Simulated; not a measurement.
## Nb: geometry relaxation (part 2 of 2)

Nb (2 atoms in the cell); DFT, PBE, PAW with the program's default frozen-core files, scalar-relativistic, no spin polarisation; cutoff 420 eV, 16×16×9 k-mesh, Fermi–Dirac smearing of 0.05 eV. Its volume is 0.92 times that of the source entry. It belongs to a series of runs on one base structure; here: shape and atoms relaxed at 0.92 of the volume.

Geometry of the input (Å; fractional positions):
```
2.7898  0.0000  0.0000
-1.3949  2.4160  0.0000
0.0000  0.0000  5.0958
Nb 0.3333  0.6667  0.2500
Nb 0.6667  0.3333  0.7500
```

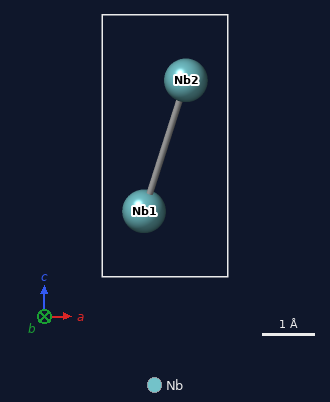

Figure 1. The geometry at step 2 of the log (ball-and-stick view of the cell of the calculation, along the b axis; atoms are numbered from 1 in the order of the input).

## Log, continued
```
SCF iter   1: F=—  HF=-9103.853186 eV  |F-HF|=—  |Δ(HF+E_count)|=         —  Δρ=5.08e-4  dr2=9.91e-5  ethr=1.81e-7  ⟨swp⟩=3.2  Hψ=17690  notcnv=0
eigensolver tolerance schedule calibrated: the retry pair's looser diagonalisation under-reported the residual by θ = 0.53 (0.12/decade); ethr = c·dr2/N_el runs at the constant in force after the calibration composes with the one it found (an armed cap, an earlier calibration), c = 6.5e-2
preconditioner: auto → Kerker (q_TF=auto, 2.605 Å⁻¹)  [metal: Δε(μ)=0.001 eV  Ē_g=4.209 eV  σ=0.050 eV  W_gap=0.01  n_scr=10 (ndim 8)  ℏωp=20.0 eV  f_vac=0.000  D(μ)=2.59/eV (n_scr^D=34)]
SCF iter   2: F=—  HF=-9103.853164 eV  |F-HF|=—  |Δ(HF+E_count)|=   2.27e-5  Δρ=2.98e-4  dr2=3.59e-5  ethr=1.81e-7  ⟨swp⟩=1.2  Hψ=2722  notcnv=0
SCF iter   3: F=—  HF=-9103.853152 eV  |F-HF|=—  |Δ(HF+E_count)|=   1.18e-5  Δρ=3.86e-5  dr2=2.82e-7  ethr=8.94e-8  ⟨swp⟩=2.4  Hψ=3794  notcnv=0
iter 4 did not close the SCF: its close was put off for the readings that it lacked (scf_convergence_deferred on its scf_iter line)
SCF iter   4: F=-9103.853152 eV  HF=-9103.853152 eV  |F-HF|=1.27e-9  |Δ(HF+E_count)|=   7.56e-9  Δρ=5.33e-6  dr2=4.51e-9  ethr=7.03e-10  ⟨swp⟩=2.4  Hψ=4058  notcnv=0
iter 5 did not close the SCF: its close was put off for the readings that it lacked (scf_convergence_deferred on its scf_iter line)
SCF iter   5: F=-9103.853152 eV  HF=-9103.853152 eV  |F-HF|=2.36e-11  |Δ(HF+E_count)|=   1.72e-9  Δρ=7.80e-7  dr2=1.14e-10  ethr=1.13e-11  ⟨swp⟩=2.3  Hψ=3932  notcnv=0
SCF iter   6: F=-9103.853152 eV  HF=-9103.853152 eV  |F-HF|=1.82e-12  |Δ(HF+E_count)|=  3.46e-11  Δρ=1.28e-7  dr2=4.71e-12  ethr=1.00e-12  ⟨swp⟩=4.0  Hψ=10498  notcnv=0
SCF 3 converged in 6 iterations: F = -9103.853152 eV  dr2 = 4.71e-12
relax step   3: F+E_penalty+E_count = -9103.85315171 eV  Δ(F+E_penalty+E_count) = -3.608e-4 eV  max|allowed force component| = 6.939e-17 eV/Å  Δτ_max = 0.0000 Å  P = +15.746 GPa  Ω = 34.346 Å³  energy of the carried Pulay correction = +6.328e-7 eV  fix = [volume]  reactions: volume +15.746 GPa  (6 SCF iters, dr2 threshold 2.00e-7 eV, accepted)
Initial wavefunctions: pseudopotential atomic-orbital guess (no wavefunctions were taken with the density)
iter 1 solved again at ethr=4.69e-8 eV; its pass at ethr=3.10e-3 eV (dr2=1.22e-5 eV) is discarded
SCF iter   1: F=—  HF=-9103.853150 eV  |F-HF|=—  |Δ(HF+E_count)|=         —  Δρ=8.34e-6  dr2=3.08e-9  ethr=4.69e-8  ⟨swp⟩=3.0  Hψ=18564  notcnv=0
preconditioner: auto → Kerker (q_TF=auto, 2.605 Å⁻¹)  [metal: Δε(μ)=0.003 eV  Ē_g=4.209 eV  σ=0.050 eV  W_gap=0.01  n_scr=10 (ndim 8)  ℏωp=20.0 eV  f_vac=0.000  D(μ)=2.59/eV (n_scr^D=34)]
SCF iter   2: F=—  HF=-9103.853149 eV  |F-HF|=—  |Δ(HF+E_count)|=   8.88e-7  Δρ=4.39e-6  dr2=8.21e-10  ethr=1.19e-11  ⟨swp⟩=2.1  Hψ=4548  notcnv=0
iter 3 did not close the SCF: its close was put off for the readings that it lacked (scf_convergence_deferred on its scf_iter line)
SCF iter   3: F=-9103.853149 eV  HF=-9103.853149 eV  |F-HF|=1.82e-12  |Δ(HF+E_count)|=   1.23e-9  Δρ=2.80e-7  dr2=7.39e-12  ethr=3.16e-12  ⟨swp⟩=2.0  Hψ=4194  notcnv=0
iter 4 did not close the SCF: its close was put off for the readings that it lacked (scf_convergence_deferred on its scf_iter line)
SCF iter   4: F=-9103.853149 eV  HF=-9103.853149 eV  |F-HF|=3.64e-12  |Δ(HF+E_count)|=  1.82e-12  Δρ=4.81e-8  dr2=1.89e-13  ethr=1.00e-12  ⟨swp⟩=1.0  Hψ=2550  notcnv=0
iter 5 did not close the SCF: its close was put off for the readings that it lacked (scf_convergence_deferred on its scf_iter line)
SCF iter   5: F=-9103.853149 eV  HF=-9103.853149 eV  |F-HF|=1.82e-12  |Δ(HF+E_count)|=  1.82e-12  Δρ=8.88e-9  dr2=1.59e-14  ethr=1.00e-12  ⟨swp⟩=1.0  Hψ=2550  notcnv=0
iter 6 did not close the SCF: its close was put off for the readings that it lacked (scf_convergence_deferred on its scf_iter line)
SCF iter   6: F=-9103.853149 eV  HF=-9103.853149 eV  |F-HF|=1.82e-12  |Δ(HF+E_count)|=  1.82e-12  Δρ=2.94e-9  dr2=1.99e-15  ethr=1.00e-12  ⟨swp⟩=1.0  Hψ=2550  notcnv=0
SCF iter   7: F=-9103.853149 eV  HF=-9103.853149 eV  |F-HF|=0.00e0  |Δ(HF+E_count)|=    0.00e0  Δρ=2.97e-10  dr2=1.50e-17  ethr=1.00e-12  ⟨swp⟩=2.0  Hψ=6548  notcnv=0
SCF 4 converged in 7 iterations: F = -9103.853149 eV  dr2 = 1.50e-17
relax step   4: F+E_penalty+E_count = -9103.85314880 eV  Δ(F+E_penalty+E_count) = +2.915e-6 eV  max|allowed force component| = 6.939e-17 eV/Å  Δτ_max = 0.0000 Å  P = +15.746 GPa  Ω = 34.346 Å³  fix = [volume]  reactions: volume +15.746 GPa  stress off target by 1.18e-2 GPa on what of the cell is left free  SCF on the basis re-selected at this cell (its energy is not comparable with the rows above)  (7 SCF iters)
basis re-selected at this cell: Δ(F+E_penalty+E_count) = +2.915e-6 eV, ΔP = +0.000 GPa vs the last step (what re-selecting the basis moved, of the pressure what is left beyond the Pulay correction that the steps carried, after the strain that the cell walked since its last selection, with what the two solves' SCF thresholds leave and, on support functions, any second-order correction that the steps lacked; it is no measure of the basis error at this ecutwfc). This SCF's stress stands 1.18e-2 GPa from its target on what of the cell is left free (relax.cell.stress_tol is 4.00e-2 GPa) and its largest allowed force component is 6.94e-17 eV/Å (relax.f_tol is 5.00e-3 eV/Å): within both
SCF converged after 7 iterations
Free energy (F): -9103.853149 eV
Harris-Foulkes:  -9103.853149 eV  (|F-HF|=0.00e0)
Internal energy: -9103.832172 eV  (E = F + TS)
E sigma→0 (E₀):  -9103.842661 eV
Entropy (-TS):   -0.020976 eV (-10.488 meV/atom)
Fermi energy:    19.177660 eV
--- Per-component energies (eV) ---
  E_band       = -107.289338
  E_kinetic    = 796.125310
  E_local      = -1342.094971  (includes V_loc(G=0)·N_el)
  E_nonlocal   = 240.902391
  E_hartree    = 421.406006
  E_xc         = -353.200716
  E_vxc        = -428.755837  (∫ρ·V_xc dr)
  E_paw        = -6147.426763  (= ΣΔE_a)
  E_vpaw       = -216.278258  (= ΣTr[D̂ρ^β])
  E_aug_tail   = 0.000014  (compensation charges beyond the density's cutoff)
  E_ewald      = -2719.543445
  E_smearing   = -0.020976  (= −TS)
  E_closure    = 0.000000  (closes the sum)
  Σ components = -9103.853149   (vs F -9103.853149, Δ=0.00e0)
--- Forces (eV/Å), atoms counted from 1 ---
  atom   1  Nb     0.00000000    -0.00000000    -0.00000000
  atom   2  Nb     0.00000000     0.00000000     0.00000000
  max |Σ_I F_I| component: 6.94e-18 eV/Å
--- Stress (GPa, compression-positive) ---
       15.739770       0.000000       0.000000
        0.000000      15.739770      -0.000000
        0.000000      -0.000000      15.757444
  P = ⅓ Tr σ = 15.7457 GPa (157.457 kbar)
--- Band table (eV; the first three rows and the last of 150) ---
  k-point 0: bands = ["-35.4801", "-35.2983", "-12.1285", "-10.8935", "-10.6600", "-10.6600", "-10.5494", "-10.5494", "12.8226", "15.0493", "18.0810", "19.4362", "19.4362", "19.9297", "19.9470", "19.9470", "21.8935"]
  k-point 1: bands = ["-35.4747", "-35.3039", "-12.0936", "-10.9335", "-10.6567", "-10.6567", "-10.5527", "-10.5527", "12.9337", "15.0544", "18.0384", "19.4252", "19.4252", "19.6934", "19.9085", "19.9085", "21.9863"]
  k-point 2: bands = ["-35.4592", "-35.3200", "-11.9926", "-11.0476", "-10.6472", "-10.6472", "-10.5624", "-10.5624", "13.2517", "15.0492", "17.9298", "19.1123", "19.4075", "19.4075", "19.8072", "19.8072", "22.2396"]
  k-point 149: bands = ["-35.0825", "-35.0800", "-11.9312", "-11.9248", "-11.7064", "-11.6658", "-11.0828", "-11.0685", "16.5680", "16.6540", "17.2727", "17.4552", "18.7363", "18.8266", "20.3308", "20.5936", "23.7519"]
--- Relaxed structure (3 steps of the walk, 3 accepted, 1 SCFs on fresh bases) ---
  F+E_penalty+E_count = -9103.85314880 eV   max|allowed force component| = 6.939e-17 eV/Å   (the final SCF, on the basis selected at the relaxed cell)
  cell:  # Å, volume = 34.3460 Å³
    - [2.795588470757385, 5.234195069580653e-34, 1.077385500598442e-19]
    - [-1.3977942353786925, 2.421050634202786, -5.386927502992401e-20]
    - [1.9679737052198243e-19, -4.025635552266633e-33, 5.074570622665552]
  atoms:
    - { symbol: Nb, position: [0.3333333333333333, 0.6666666666666666, 0.25] }
    - { symbol: Nb, position: [0.6666666666666667, 0.3333333333333333, 0.7500000000000001] }
```

## File v_z.tsv
```
# z_ang	v_es[eV]	v_tot[eV]
# format = dft-planar-average/11
# xc	pbe
# density_cutoff_ev	1680
# datasets	Nb=:simpson_from_first_knot:soft
# lattice	2.795588471	0.000000000	0.000000000
# lattice	-1.397794235	2.421050634	-0.000000000
# lattice	0.000000000	-0.000000000	5.074570623
# sites	2
# site	41	0.000000000	1.614033756	1.268642656
# site	41	1.397794235	0.807016878	3.805927967
0.000000	1.857437e1	8.518578e0
0.140960	1.815024e1	8.068136e0
0.281921	1.675615e1	6.428671e0
0.422881	1.414684e1	3.194242e0
0.563841	1.034217e1	-1.569808e0
0.704801	5.803039e0	-7.250814e0
0.845762	1.254228e0	-1.290923e1
0.986722	-2.579833e0	-1.763032e1
1.127682	-5.128511e0	-2.072593e1
1.268643	-6.021617e0	-2.179998e1
1.409603	-5.128511e0	-2.072593e1
1.550563	-2.579833e0	-1.763032e1
1.691524	1.254228e0	-1.290923e1
1.832484	5.803039e0	-7.250814e0
1.973444	1.034217e1	-1.569808e0
2.114404	1.414684e1	3.194242e0
2.255365	1.675615e1	6.428671e0
2.396325	1.815024e1	8.068136e0
2.537285	1.857437e1	8.518578e0
2.678246	1.815024e1	8.068136e0
2.819206	1.675615e1	6.428671e0
2.960166	1.414684e1	3.194242e0
3.101126	1.034217e1	-1.569808e0
3.242087	5.803039e0	-7.250814e0
3.383047	1.254228e0	-1.290923e1
3.524007	-2.579833e0	-1.763032e1
3.664968	-5.128511e0	-2.072593e1
3.805928	-6.021617e0	-2.179998e1
3.946888	-5.128511e0	-2.072593e1
4.087849	-2.579833e0	-1.763032e1
4.228809	1.254228e0	-1.290923e1
4.369769	5.803039e0	-7.250814e0
4.510729	1.034217e1	-1.569808e0
4.651690	1.414684e1	3.194242e0
4.792650	1.675615e1	6.428671e0
4.933610	1.815024e1	8.068136e0
```

## Trajectory as extended XYZ (Å, eV, eV/Å), 4 frames, from step=1 to step=4
```
2
Lattice="2.7898 0.0000 0.0000 -1.3949 2.4160 0.0000 0.0000 0.0000 5.0958" Properties=species:S:1:pos:R:3:forces:R:3 step=1 energy=-9103.85257 pressure_GPa=15.80
Nb    0.0000    1.6107    1.2740    0.0000   0.0000   0.0000
Nb    1.3949    0.8053    3.8219    0.0000   0.0000   0.0000
2
Lattice="2.8001 0.0000 0.0000 -1.4000 2.4250 0.0000 0.0000 0.0000 5.0582" Properties=species:S:1:pos:R:3:forces:R:3 step=2 energy=-9103.85279 pressure_GPa=15.71
Nb    0.0000    1.6166    1.2646    0.0000   0.0000   0.0000
Nb    1.4000    0.8083    3.7937    0.0000   0.0000   0.0000
2
Lattice="2.7956 0.0000 0.0000 -1.3978 2.4211 0.0000 0.0000 0.0000 5.0746" Properties=species:S:1:pos:R:3:forces:R:3 step=3 energy=-9103.85315 pressure_GPa=15.75
Nb    0.0000    1.6140    1.2686    0.0000   0.0000   0.0000
Nb    1.3978    0.8070    3.8059    0.0000   0.0000   0.0000
2
Lattice="2.7956 0.0000 0.0000 -1.3978 2.4211 0.0000 0.0000 0.0000 5.0746" Properties=species:S:1:pos:R:3:forces:R:3 step=4 energy=-9103.85315 pressure_GPa=15.75
Nb    0.0000    1.6140    1.2686    0.0000   0.0000   0.0000
Nb    1.3978    0.8070    3.8059    0.0000   0.0000   0.0000
```

## Key numbers

```json
{"quantity": "outcome", "value": "converged"}
{"quantity": "space group (tolerance 0.01 Å)", "value": "P6₃/mmc (194)"}
{"quantity": "electrons treated", "value": "26"}
{"quantity": "free energy", "value": "−9103.8531 eV"}
{"quantity": "Fermi energy", "value": "19.178 eV"}
{"quantity": "pressure", "value": "15.75 GPa"}
{"quantity": "final volume", "value": "34.35 Å³"}
{"quantity": "largest force (length of the vector) at the end", "value": "under 0.001 eV/Å"}
{"quantity": "final cell", "value": "a = 2.796 Å, b = 2.796 Å, c = 5.075 Å, α = 90.00°, β = 90.00°, γ = 120.00°"}
{"quantity": "hardware", "value": "1 thread of Arm Neoverse V1, 24 GiB of memory available, shared host"}
{"quantity": "wall time", "value": "21 s"}
{"quantity": "peak memory", "value": "0.36 GiB"}
```

The cell is under a pressure of 15.7 GPa at this level, so it is not at its volume of zero pressure.
